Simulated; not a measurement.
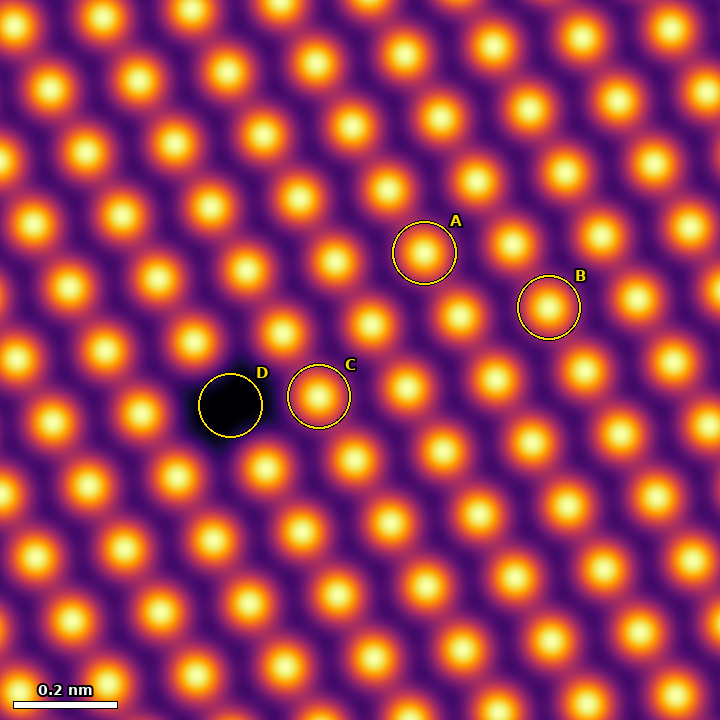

Z-contrast image of Pt (Im-3m, No. 229) along [210]. Simulated incoherent Z contrast: every atom adds Z^1.7 spread by a probe of 0.91 Å full width; channelling and multiple scattering are left out. The display is stretched by a gamma of 0.8; percentages refer to the linear signal.

The sample is 1 repeat (7.1 Å) thick. One point defect was put into the perfect crystal, without relaxing the atoms around it. Brightness is counted from the darkest point of the image. Host structure: the input geometry of a calculation; the starting structure was generated, so it need not be a known form of this composition.

Question: Which ringed column holds the defect, and does it scatter more or less than its equals?

Answer: D; it scatters less. The column holds 1 atom (Pt) through the sample, and one Pt atom is missing, so its peak vanishes.

The PBE single point behind this took 6.3 s (wall time) on 2 threads (processor not recorded). The program was a development build.
